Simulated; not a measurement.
## Run report: Sc, field-gradient calculation

The run: field-gradient calculation of Sc (1 atom in the cell). Method and program: DFT, PBE, PAW with the program's default frozen-core files, scalar-relativistic, no spin polarisation.

Its volume is 0.98 times that of the source entry. It belongs to a series of runs on one base structure; here: volume scaled by 0.98, PAW files.

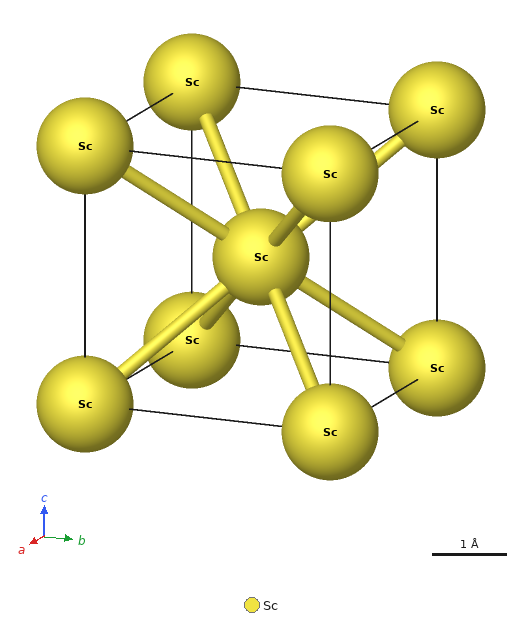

The structure as given in the input (ball-and-stick view of the cell 2 times as large as that of the calculation, set on its symmetry axes, seen slightly off an axis). Near neighbours in the crystal (not all of them lie inside the picture): Sc has 8 Sc at 3.16 Å.

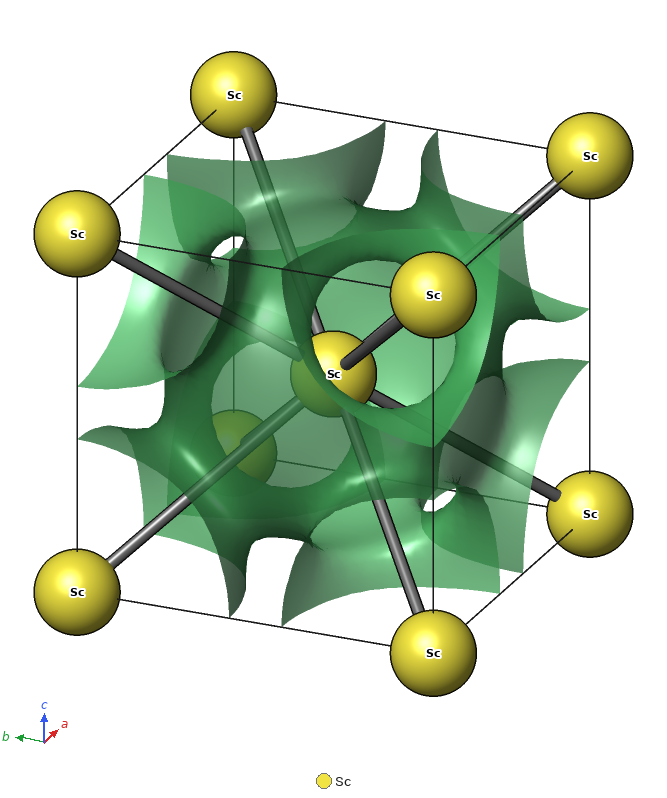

Isosurface of the ELF at 0.45 (green), seen at an oblique angle. Core shells and regions of very low density are left out. Sticks mark near contacts. The outline is the cell set on symmetry axes. Profiles from the grid: Sc–Sc (3.16 Å): the ELF is about 0.15 at the midpoint (no shared electron pair). The plotted fields are those of the smooth pseudo-waves, so they aren't physical inside the PAW spheres.

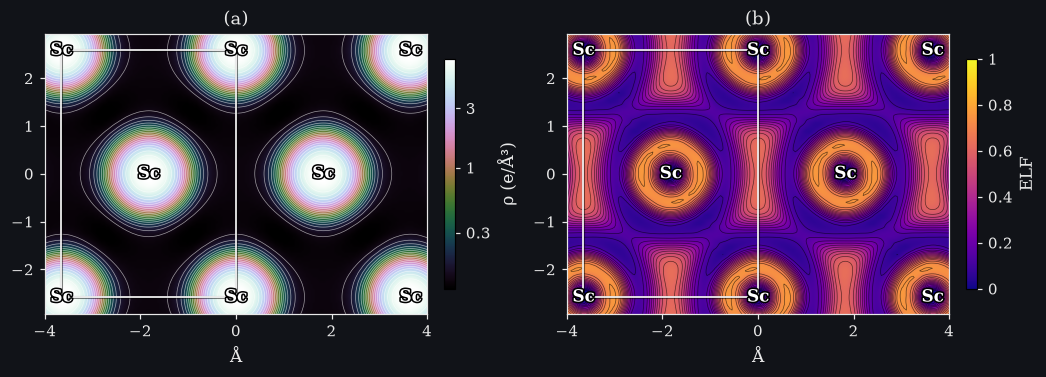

(a) valence electron density; (b) electron localisation function on the (011̄) plane of the conventional cell. Atoms in the plane: Sc. Sc–Sc (3.16 Å): ρ is about 0.11 e/Å³ halfway; the ELF is about 0.15 at the midpoint; no localised pair between them. Away from the nuclei the density in this plane falls to 0.11 e/Å³ at its lowest. The ELF has a maximum of about 0.65 in the space between the atoms. The strong features right at Sc lie inside the PAW spheres (semicore, d or f shells) and say nothing about bonding.

The input that produced these results follows, with the program's output.

**Input**
```yaml
crystal:
  lattice:
    - [-1.8263842731, 1.8263842731, 1.8263842731]
    - [1.8263842731, -1.8263842731, 1.8263842731]
    - [1.8263842731, 1.8263842731, -1.8263842731]
  atoms:
    - { symbol: Sc, position: [0.0, 0.0, 0.0] }
kpoints:
  mp_grid: { grid: [13, 13, 13] }
scf:
  occupations: { method: fermi_dirac, width: 0.05 }
hamiltonian:
  xc: pbe
  pseudopotentials: { kind: paw }
output:
  forces: true
  stress: true
  eigenvalues: true
  efg: { contact_densities: true }
  write_density: true
  write_potential: true
  elf: true
  volumetric_format: npy
```

Run as:
```bash
dft run input.yaml --threads 1 --pin off --max-ram 2048MiB --backend cpu --events-out ev --progress --plain --runs-dir out
```

**Output**
```
Engine: dft, x86_64-unknown-linux-gnu
Pseudopotentials: kind: paw
Pseudopotential: Sc, paw, valence charge 11, recommended cutoff 420 eV (normal), Sc.paw
Functional definition: PBE
  parameter kappa = 0.804
  parameter beta = 0.06672455060314922
  exchange = pbe_x(kappa = kappa, mu = beta*pi^2/3)
  correlation = pbe_c(beta = beta)
Crystal: 1 atoms, lattice volume = 24.369 Å³
Basis set: ecut = 420 eV, 459 PW (Γ), exchange–correlation on 48×48×48 points (8 copies of the dense FFT grid, shifted against one another)
Bands: 10, of which v1, the nominal top of the filled ones, is band 6 counted from 1 (5 counted from 0)
Symmetry: 48 space group operations
Space group: Im-3m (ITA 229), of the structure as read, at distance tolerance 2.9e-5 Å
k-points: 84 of 2197
Non-local potential: Sc, projectors of the file, l = 0: 3, l = 1: 2, l = 2: 3, l = 3: 1
PAW form: soft (Blöchl's): semilocal exchange-correlation on the pseudo side does not see the compensation charge
PAW one-centre angular grid: Sc, 590 points (default); XC on 64 Gauss nodes
Initial density: superposition of atomic densities (neutral atoms: chi_scale 0, normalization atom), corrected by the library's trained network
Initial wavefunctions: pseudopotential atomic-orbital guess
Functional: x = pbe(κ = 0.804, μ = 0.2195149727645171), c = pbe(β = 0.06672455060314922)
SCF iter   1: F=—  HF=-2135.713806 eV  |F-HF|=—  |Δ(HF+E_count)|=         —  Δρ=1.43e-3  dr2=4.12e-4  ethr=1.77e-3  ⟨swp⟩=4.1  Hψ=4394  notcnv=0
preconditioner: auto → none  [metal: Δε(μ)=0.014 eV  Ē_g=3.873 eV  σ=0.050 eV  W_gap=0.07  n_scr=0 (ndim 8)  ℏωp=13.0 eV  f_vac=0.000  D(μ)=2.50/eV (n_scr^D=42)]
SCF iter   2: F=—  HF=-2135.713424 eV  |F-HF|=—  |Δ(HF+E_count)|=   3.82e-4  Δρ=6.16e-4  dr2=3.17e-5  ethr=3.75e-6  ⟨swp⟩=2.5  Hψ=1902  notcnv=0
SCF iter   3: F=—  HF=-2135.713452 eV  |F-HF|=—  |Δ(HF+E_count)|=   2.86e-5  Δρ=2.32e-4  dr2=4.79e-6  ethr=2.88e-7  ⟨swp⟩=2.0  Hψ=1272  notcnv=0
iter 4 did not close the SCF: its close was put off for the readings that it lacked (scf_convergence_deferred on its scf_iter line)
SCF iter   4: F=-2135.713458 eV  HF=-2135.713458 eV  |F-HF|=2.40e-9  |Δ(HF+E_count)|=   5.62e-6  Δρ=1.58e-5  dr2=3.49e-8  ethr=4.35e-8  ⟨swp⟩=2.6  Hψ=1149  notcnv=0
iter 5 did not close the SCF: its close was put off for the readings that it lacked (scf_convergence_deferred on its scf_iter line)
SCF iter   5: F=-2135.713458 eV  HF=-2135.713458 eV  |F-HF|=1.12e-8  |Δ(HF+E_count)|=   1.48e-8  Δρ=6.76e-6  dr2=1.58e-8  ethr=3.18e-10  ⟨swp⟩=2.9  Hψ=1333  notcnv=0
SCF iter   6: F=-2135.713458 eV  HF=-2135.713458 eV  |F-HF|=7.85e-10  |Δ(HF+E_count)|=   4.85e-9  Δρ=1.79e-6  dr2=1.11e-9  ethr=1.44e-10  ⟨swp⟩=4.1  Hψ=3538  notcnv=0
SCF 1 converged in 6 iterations: F = -2135.713458 eV  dr2 = 1.11e-9
  greatest PAW one-centre occupation: 0.998 electrons in one spin orbital (limit 2), on the Sc atom at site 0 (counted from 0), in its partial waves of l = 0
SCF converged after 6 iterations
Free energy (F): -2135.713458 eV
Harris-Foulkes:  -2135.713458 eV  (|F-HF|=7.85e-10)
Internal energy: -2135.692625 eV  (E = F + TS)
E sigma→0 (E₀):  -2135.703041 eV
Entropy (-TS):   -0.020833 eV (-20.833 meV/atom)
Fermi energy:    9.504501 eV
--- Per-component energies (eV) ---
  E_band       = -167.469176
  E_kinetic    = 260.385987
  E_local      = -837.309198  (includes V_loc(G=0)·N_el)
  E_nonlocal   = 83.199336
  E_hartree    = 285.531650
  E_xc         = -104.085677
  E_vxc        = -128.816372  (∫ρ·V_xc dr)
  E_paw        = -955.464277  (= ΣΔE_a)
  E_vpaw       = -115.993304  (= ΣTr[D̂ρ^β])
  E_aug_tail   = 0.000010  (compensation charges beyond the density's cutoff)
  E_ewald      = -867.950456
  E_smearing   = -0.020833  (= −TS)
  E_closure    = 0.000000  (closes the sum)
  Σ components = -2135.713458   (vs F -2135.713458, Δ=0.00e0)
--- Forces (eV/Å), atoms counted from 1 ---
  atom   1  Sc    -0.00000000    -0.00000000    -0.00000000
  max |Σ_I F_I| component: 5.75e-32 eV/Å
--- Stress (GPa, compression-positive) ---
        1.110360       0.000000       0.000000
        0.000000       1.110360      -0.000000
        0.000000      -0.000000       1.110360
  P = ⅓ Tr σ = 1.1104 GPa (11.104 kbar)
--- PAW observables at the nuclei: V_zz in 10²¹ V/m², potentials from the cell's mean, atoms counted from 1 ---
  atom   1  Sc V_zz =    -0.000000   η = 0.0000   by run symmetry: forbidden
            electrostatic potential = -2368.497538 V   contact ρ = 48562.398339 e/Å³
--- Band table (eV; the first three rows and the last of 84) ---
  k-point 0: bands = ["-40.0617", "-18.4592", "-18.4592", "-18.4592", "4.2473", "10.9682", "10.9682", "10.9682", "12.3928", "12.3928"]
  k-point 1: bands = ["-40.0579", "-18.4835", "-18.4668", "-18.4593", "4.4066", "10.8883", "10.9363", "11.0861", "12.3010", "12.3972"]
  k-point 2: bands = ["-40.0474", "-18.5501", "-18.4879", "-18.4596", "4.8680", "10.6762", "10.7796", "11.4286", "12.1522", "12.4168"]
  k-point 83: bands = ["-39.9489", "-18.7441", "-18.7397", "-18.7397", "8.2782", "8.3007", "13.1957", "13.1957", "13.3739", "15.4431"]
```

**File rho_z.tsv**
```
# z_ang	rho[e/angstrom^3]
# format = dft-planar-average/11
# lattice	-1.826384273	1.826384273	1.826384273
# lattice	1.826384273	-1.826384273	1.826384273
# lattice	1.826384273	1.826384273	-1.826384273
# sites	1
# site	21	0.000000000	0.000000000	0.000000000
0.000000	1.016516e0
0.131808	9.887600e-1
0.263616	9.061204e-1
0.395424	7.749908e-1
0.527232	6.143379e-1
0.659040	4.534725e-1
0.790848	3.197078e-1
0.922656	2.264595e-1
1.054463	1.711699e-1
1.186271	1.423731e-1
1.318079	1.285038e-1
1.449887	1.223110e-1
1.581695	1.205376e-1
1.713503	1.223110e-1
1.845311	1.285038e-1
1.977119	1.423731e-1
2.108927	1.711699e-1
2.240735	2.264595e-1
2.372543	3.197078e-1
2.504351	4.534725e-1
2.636159	6.143379e-1
2.767967	7.749908e-1
2.899774	9.061204e-1
3.031582	9.887600e-1
```

**File v_z.tsv**
```
# z_ang	v_es[eV]	v_tot[eV]
# format = dft-planar-average/11
# xc	pbe
# density_cutoff_ev	1680
# datasets	Sc=:simpson_from_first_knot:soft
# lattice	-1.826384273	1.826384273	1.826384273
# lattice	1.826384273	-1.826384273	1.826384273
# lattice	1.826384273	1.826384273	-1.826384273
# sites	1
# site	21	0.000000000	0.000000000	0.000000000
0.000000	-3.711603e0	-1.529340e1
0.131808	-3.356159e0	-1.487551e1
0.263616	-2.340001e0	-1.367965e1
0.395424	-8.029894e-1	-1.184762e1
0.527232	1.050913e0	-9.588748e0
0.659040	2.991158e0	-7.160579e0
0.790848	4.809546e0	-4.800502e0
0.922656	6.376258e0	-2.703717e0
1.054463	7.661008e0	-9.905612e-1
1.186271	8.680504e0	3.243474e-1
1.318079	9.412343e0	1.205891e0
1.449887	9.822666e0	1.619320e0
1.581695	9.949038e0	1.715190e0
1.713503	9.822666e0	1.619320e0
1.845311	9.412343e0	1.205891e0
1.977119	8.680504e0	3.243474e-1
2.108927	7.661008e0	-9.905612e-1
2.240735	6.376258e0	-2.703717e0
2.372543	4.809546e0	-4.800502e0
2.504351	2.991158e0	-7.160579e0
2.636159	1.050913e0	-9.588748e0
2.767967	-8.029894e-1	-1.184762e1
2.899774	-2.340001e0	-1.367965e1
3.031582	-3.356159e0	-1.487551e1
```

**Results in brief**

```csv
quantity,value
outcome,converged
space group (tolerance 0.01 Å),Im-3m (229)
electrons treated,11
free energy,−2135.7135 eV
Fermi energy,9.505 eV
pressure,1.11 GPa
field gradient V_zz (10²¹ V/m²),zero at all sites
largest force (length of the vector),under 0.001 eV/Å
hardware,"1 thread of an x86-64 CPU, shared host"
wall time,2.4 s
peak memory,0.41 GiB
```
